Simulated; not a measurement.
## Run report: MnO, single-point calculation (part 1 of 2)

- system: MnO (F-43m, 4 atoms in the cell)
- method: DFT PBE+U+J, scalar-relativistic, plane waves, PAW, U = 6 eV, J = 0.7 eV on Mn atom 1 d; U = 6 eV, J = 0.7 eV on Mn atom 3 d, spin-polarised

The structure was built on a prototype by a generator; it need not be a known phase. It belongs to a series of runs on one base structure; here: natural orbitals of the symmetric run, filled by rank. Figures and captions count atoms from 1; the log counts them from 0 in places.

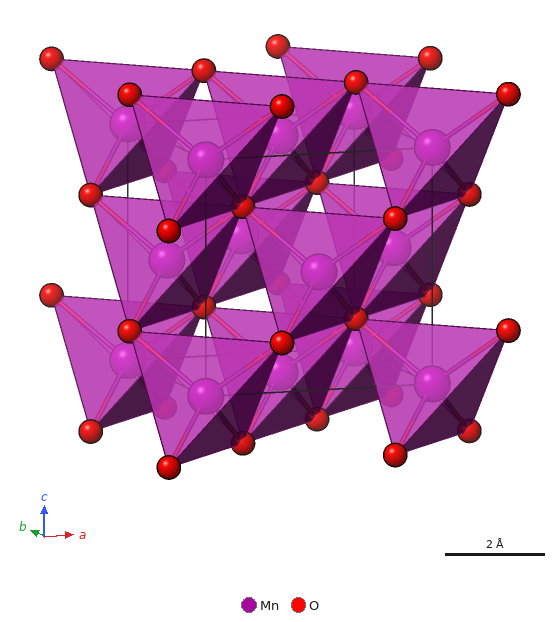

*The structure as given in the input (polyhedral view of the cell 2 times as large as that of the calculation, set on its symmetry axes, seen slightly off an axis; polyhedra are completed across the faces of the cell). An atom can appear more than once, as a periodic image.*

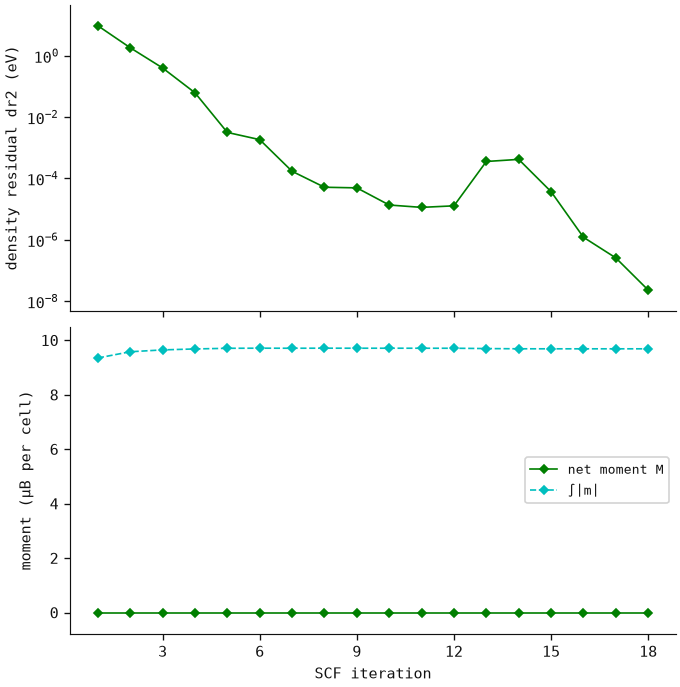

*Convergence of the self-consistent field: density residual dr2 and magnetic moment against the SCF iteration.*

The residual comes down, with one marked jump up, by a factor of about 30, at step 13. The net moment stays at 0.0 μB per cell.

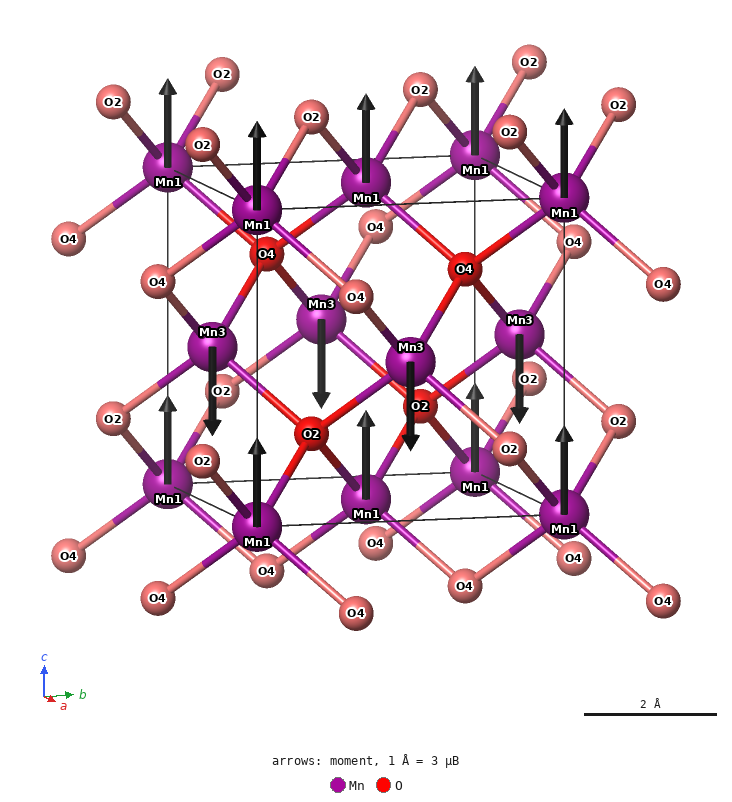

*Magnetic moments of the sites as black arrows (ball-and-stick view of the cell 2 times as large as that of the calculation, set on its symmetry axes, seen slightly off an axis; neighbours outside the cell are drawn fainter; atoms are numbered from 1 in the order of the input); small moments hardly show. The run is collinear, so the axis drawn is arbitrary.*

Site moments: Mn3 (−4.13 μB); Mn1 (4.13 μB). They are counted near the atoms and needn't add up to the moment of the cell.

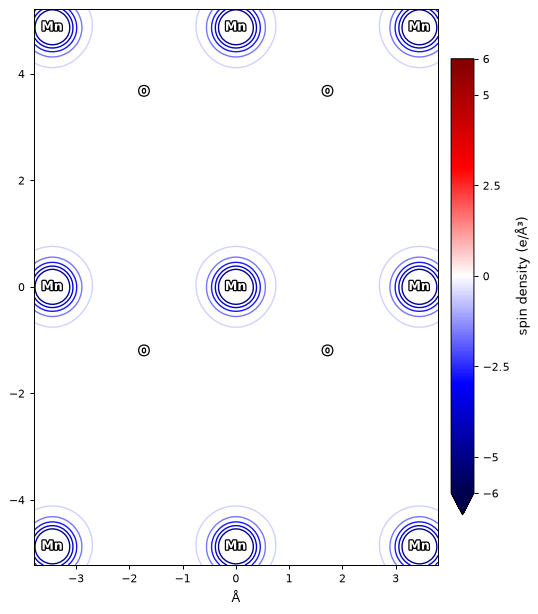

*Magnetisation density (up minus down) on the (100) plane of the conventional cell of the magnetic structure.*

The section cuts through Mn and O sites. The cell of the calculation (4 atoms) carries 0.0 μB net. The fields are those of the smooth PAW valence density.

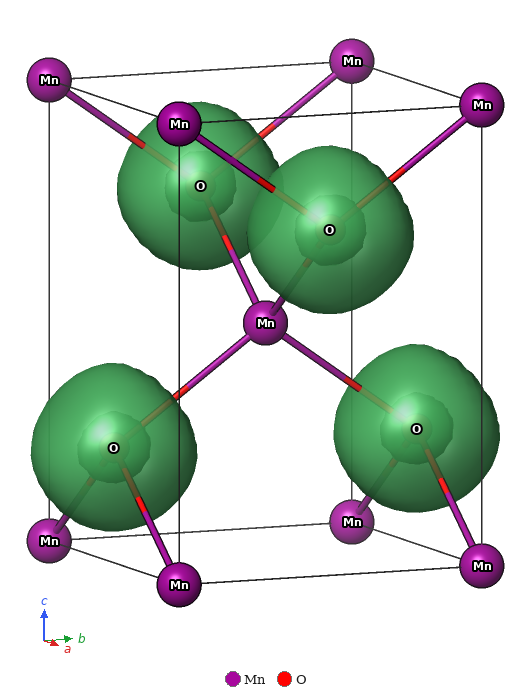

*Isosurface of the ELF at 0.7 (green), seen slightly off an axis. Only the valence region is drawn (cores and ρ < 0.01 e/Å³ removed). Sticks mark near contacts. The outline is the cell set on symmetry axes of the magnetic structure.*

Values along some short contacts: Mn–O (2.11 Å): the ELF is about 0.15 at the midpoint.

The input that produced these results follows, with the program's output.

The input:
```yaml
crystal:
  lattice:
    - [0.0, 2.43651343, 2.43651343]
    - [4.87302686, 2.43651343, 2.43651343]
    - [4.87302686, 4.87302686, 0.0]
  atoms:
    - { symbol: Mn, position: [0.0, 0.0, 0.0], spin: 5.0 }
    - { symbol: O, position: [0.25, 0.25, 0.0] }
    - { symbol: Mn, position: [0.0, 0.0, 0.5], spin: -5.0 }
    - { symbol: O, position: [0.25, 0.25, 0.5] }
basis:
  ecutwfc: 420
  ecutrho_ratio: 4
kpoints:
  mp_grid: { grid: [7, 7, 7] }
hamiltonian:
  xc: pbe
  hubbard:
    sites:
      - { site: 0, l: d, u: 6.0, j: 0.7, starting_ns: [{ spin: up, occupation_matrix: s0up }, { spin: down, occupation_matrix: s0down }] }
      - { site: 2, l: d, u: 6.0, j: 0.7, starting_ns: [{ spin: up, occupation_matrix: s2up }, { spin: down, occupation_matrix: s2down }] }
    occupation_matrices:
      s0up:
        matrix:
          - [0.97, 0.0, 0.0, 0.0, 0.0]
          - [0.0, 0.97, 0.0, 0.0, 0.0]
          - [0.0, 0.0, 0.97, 0.0, 0.0]
          - [0.0, 0.0, 0.0, 0.97, 0.0]
          - [0.0, 0.0, 0.0, 0.0, 0.97]
      s0down:
        matrix:
          - [0.02, 0.0, 0.0, 0.0, 0.0]
          - [0.0, 0.02, 0.0, 0.0, 0.0]
          - [0.0, 0.0, 0.02, 0.0, 0.0]
          - [0.0, 0.0, 0.0, 0.02, 0.0]
          - [0.0, 0.0, 0.0, 0.0, 0.02]
      s2up:
        matrix:
          - [0.02, 0.0, 0.0, 0.0, 0.0]
          - [0.0, 0.02, 0.0, 0.0, 0.0]
          - [0.0, 0.0, 0.02, 0.0, 0.0]
          - [0.0, 0.0, 0.0, 0.02, 0.0]
          - [0.0, 0.0, 0.0, 0.0, 0.02]
      s2down:
        matrix:
          - [0.97, 0.0, 0.0, 0.0, 0.0]
          - [0.0, 0.97, 0.0, 0.0, 0.0]
          - [0.0, 0.0, 0.97, 0.0, 0.0]
          - [0.0, 0.0, 0.0, 0.97, 0.0]
          - [0.0, 0.0, 0.0, 0.0, 0.97]
    ns_hold: { iters: 10 }
scf:
  occupations: { method: gaussian, width: 0.05 }
  lower_state_search: "off"
  max_iter: 150
output:
  forces: true
  stress: true
  eigenvalues: true
  populations: true
  hubbard: { sites: [{ site: 0, l: d }, { site: 2, l: d }] }
  write_density: true
  write_potential: true
  elf: true
  volumetric_format: npy
magnetization:
  spin_polarized: true
```

Launched with:
```bash
dft run input.yaml --threads 2 --pin off --max-ram 3072MiB --backend cpu --events-out ev --progress --plain --runs-dir out
```

What the program printed:
```
basis.fft_grid_basis auto: the FFT boxes are laid along the combinations [[1, 0, 0], [-1, 1, 0], [0, -1, 1]] of the cell's own vectors, 3.446, 4.873 and 3.446 Å long. The dense box has 24×36×24 points. Along the cell's own vectors, as sized, it would have 24×40×48, 2.22 times as many. basis.fft_grid_basis: typed keeps the cell's own vectors: state it where this run's energies or levels are differenced outside the engine with another run's, or held beside a run that keeps those vectors. Those combinations have planes normal to reciprocal vector 3, as the cell's own vectors have. Each planar average written beside output.write_density, output.write_potential has a row for each plane of the box: 24. The volumetric files lie along those combinations, not along the cell's own vectors: a cube or XSF file states them, and fields.json those of NumPy files.
Mn: projections on atomic orbitals take those of the free atom [Ne] 3s2 3p6 3d5 4s2, of charge +0.00 (hamiltonian.pseudopotentials.projection_atoms); the dataset's partial waves leave at most 9.0e-7 of an orbital's norm unspanned inside its sphere
O: projections on atomic orbitals take those of the free atom [He] 2s2 2p4, of charge +0.00 (hamiltonian.pseudopotentials.projection_atoms); the dataset's partial waves leave at most 1.9e-8 of an orbital's norm unspanned inside its sphere
Engine: dft, x86_64-unknown-linux-gnu
Pseudopotentials: kind: paw
Pseudopotential: Mn, paw, valence charge 15, recommended cutoff 420 eV (normal), Mn.paw
Pseudopotential: O, paw, valence charge 6, recommended cutoff 420 eV (normal), O.paw
Functional definition: PBE
  parameter kappa = 0.804
  parameter beta = 0.06672455060314922
  exchange = pbe_x(kappa = kappa, mu = beta*pi^2/3)
  correlation = pbe_c(beta = beta)
Crystal: 4 atoms, lattice volume = 57.858 Å³
Basis set: ecut = 420 eV, 1125 PW (Γ), FFT grids on a1, −a1+a2, −a2+a3, exchange–correlation on 48×72×48 points (8 copies of the dense FFT grid, shifted against one another)
Bands: 32, of which v1, the nominal top of the filled ones, is band 21 counted from 1 (20 counted from 0)
Symmetry: 8 space group operations
Space group: P-4m2 (ITA 115), of the structure as read, at distance tolerance 3.9e-5 Å
Magnetic group: BNS 115.290 (UNI 950), of the structure as read, at distance tolerance 3.9e-5 Å
k-points: 40 of 343 (time reversal used)
Non-local potential: Mn, projectors of the file, l = 0: 3, l = 1: 2, l = 2: 3, l = 3: 1
Non-local potential: O, projectors of the file, l = 0: 2, l = 1: 2, l = 2: 1
PAW form: soft (Blöchl's): semilocal exchange-correlation on the pseudo side does not see the compensation charge
PAW one-centre angular grid: Mn, 590 points (default); XC on 64 Gauss nodes
PAW one-centre angular grid: O, 110 points (default); XC on 64 Gauss nodes
Initial density: superposition of atomic densities (chi_scale 0.1, normalization cell, long waves kept (reshape's long-wave potential 0.00 eV rms))
Starting moments: Σ|m| = 10 μB on 2 of 4 sites
Starting magnetic order: antiferromagnet; a translation exchanges its spin sublattices: spin-degenerate at every k-point
Initial wavefunctions: pseudopotential atomic-orbital guess
Functional: x = pbe(κ = 0.804, μ = 0.2195149727645171), c = pbe(β = 0.06672455060314922)
```

Time and hardware: the run behind this (4 atoms in its input) needed 7.9 s (wall time) on 2 threads of Intel Xeon Platinum 8259CL (Skylake/Cascade Lake), with a peak memory of 0.49 GiB. The host was shared, and the program was a development build.
